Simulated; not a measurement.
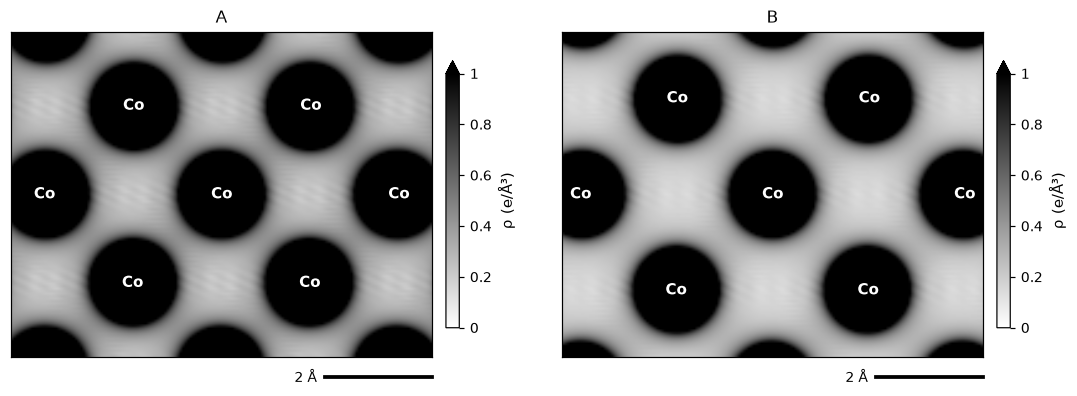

Co. The valence charge density (pseudo) of two cells that differ in size, on the (11̄0) plane of each (indices in the axes of the calculation cell), at one length scale and on one colour scale; one has 9.8 and the other 12.5 Å³ an atom.

The calculation used DFT, RPBE, plane waves (420 eV) with PAW, scalar-relativistic.

In a PAW calculation such maps are meaningful between the atoms, not at the nuclei.

The larger cell:

```xyz
2
Lattice="-2.9298 2.5496 1.2373 2.5496 -2.9298 1.2373 2.1407 2.1407 -1.9336" Properties=species:S:1:pos:R:3 pbc="T T T"
Co   -2.8674    2.4871    1.2373
Co   -0.5520    2.3125    0.2705
```

The smaller cell: a = 3.761 Å, b = 3.761 Å, c = 3.315 Å, α = 102.65°, β = 102.65°, γ = 143.81°.

Question: Which panel shows the smaller cell, and what does the compression change?

Answer: Panel A is the smaller cell, by 21 % in volume. From the larger cell to the smaller, one Co–Co contact goes from 2.53 to 2.34 Å, and the density at its midpoint from 0.3 to 0.43 e/Å³; the pressure goes from −18 to 36 GPa.

Time and hardware: of two timed runs behind this (RPBE equation of state; inputs of 2 atoms), the shorter took 20 s of wall time and the longer 28 s, on 2 threads of Arm Neoverse V2. The hosts were shared, and the program was a development build.
